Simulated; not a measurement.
Consider In3SbAs4.

```cif
data_structure
_symmetry_space_group_name_H-M 'P 1'
_symmetry_Int_Tables_number 1
_cell_length_a 6.2081
_cell_length_b 6.2081
_cell_length_c 12.3771
_cell_angle_alpha 90.000
_cell_angle_beta 90.000
_cell_angle_gamma 90.000
_cell_volume 477.02
loop_
_atom_site_label
_atom_site_type_symbol
_atom_site_fract_x
_atom_site_fract_y
_atom_site_fract_z
_atom_site_occupancy
In1 In 0.00000 0.00000 0.50000 1
In2 In 0.50000 0.50000 0.00000 1
In3 In 0.00000 0.50000 0.25000 1
In4 In 0.50000 0.00000 0.75000 1
In5 In 0.50000 0.00000 0.25000 1
In6 In 0.00000 0.50000 0.75000 1
Sb1 Sb 0.00000 0.00000 0.00000 1
Sb2 Sb 0.50000 0.50000 0.50000 1
As1 As 0.76093 0.23907 0.37082 1
As2 As 0.26093 0.73907 0.87082 1
As3 As 0.23907 0.76093 0.37082 1
As4 As 0.73907 0.26093 0.87082 1
As5 As 0.26093 0.26093 0.12918 1
As6 As 0.76093 0.76093 0.62918 1
As7 As 0.23907 0.23907 0.62918 1
As8 As 0.73907 0.73907 0.12918 1
```

Space group I-42m; a cell that goes back to a database of computed crystals (as listed there, or changed since), not necessarily the ambient phase; started from the Li3SbS4-121 prototype, which need not be the ambient phase.

All numbers below come from DFT, r2SCAN+rVV10, plane waves, PAW.

### What will maps of the valence pseudo-density and electron localisation function show?

In–As (2.64 Å): the density is about 0.4 e/Å³ at the midpoint; the ELF peaks at about 0.75 between the atoms; a shared electron pair.
Sb–As (2.79 Å): ρ is about 0.36 e/Å³ halfway; the ELF is about 0.60 at the midpoint.

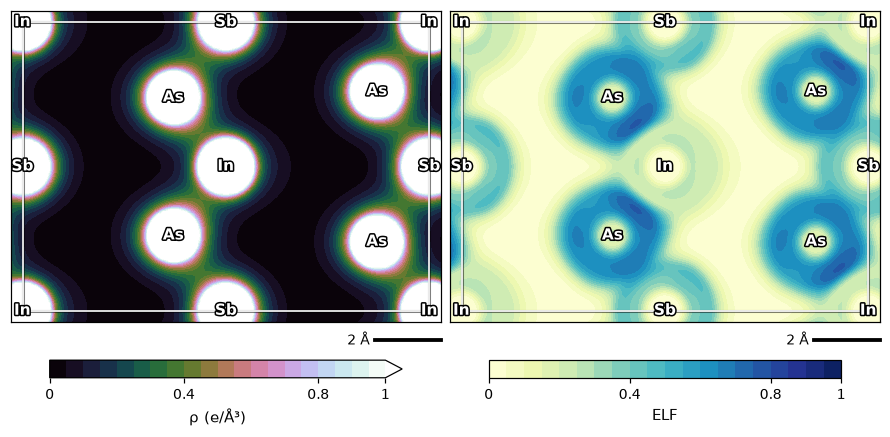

Computed valence pseudo-density and electron localisation function on the (110) plane of the conventional cell, in this order. 

In a PAW calculation such maps are meaningful between the atoms, not at the nuclei.

Timing: the r2SCAN+rVV10 relaxation behind this (8 atoms in its input) took 4.4 min of wall time on 4 threads of Intel Xeon at 2.5 GHz (Skylake/Cascade Lake), with a peak memory of 1.9 GiB. Command: `dft run input.yaml --threads 4 --pin off --max-ram 4608MiB --backend cpu --events-out ev --progress --plain --runs-dir out`. The host was shared with other jobs. The program was a development build.
